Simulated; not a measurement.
Cr (Pm-3n, No. 223): a calculation's starting geometry; the starting structure was generated, so it need not be a known form of this composition.

```xyz
8
Lattice="4.5417 0.0000 0.0000 0.0000 4.5417 0.0000 0.0000 0.0000 4.5417" Properties=species:S:1:pos:R:3 pbc="T T T"
Cr    0.0000    0.0000    0.0000
Cr    2.2708    2.2708    2.2708
Cr    1.1354    0.0000    2.2708
Cr    3.4063    0.0000    2.2708
Cr    2.2708    1.1354    0.0000
Cr    2.2708    3.4063    0.0000
Cr    0.0000    2.2708    1.1354
Cr    0.0000    2.2708    3.4063
```

**What will a map of the projected electrostatic potential along [001] show? Computed as the sum of neutral-atom potentials (tabulated electron scattering factors, B = 0.5 Å²) projected along the beam and smoothed by 0.25 Å; brighter is more positive. The display is stretched by a gamma of 0.7; percentages refer to the linear signal.**

The columns repeat on a square net with a repeat of 4.54 Å (plane group p4mm). The brightest columns hold 2 Cr per repeat; in falling brightness follow 1 Cr (about 50 %). Brightness is counted from the darkest point of the image. The shortest distance between visible columns is 1.14 Å in projection (between Cr columns). Along the beam the structure repeats every 4.54 Å (by the cell; the image doesn't show it).

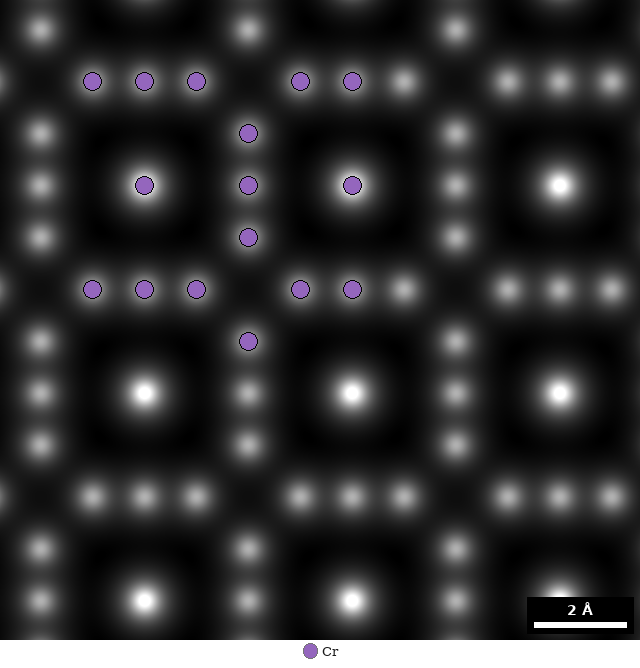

The simulated image, with the columns of the model marked in one corner.

Timing: the calculation behind this (8 atoms in its input) took 46 s of wall time on 2 threads (processor not recorded). The program was a development build.
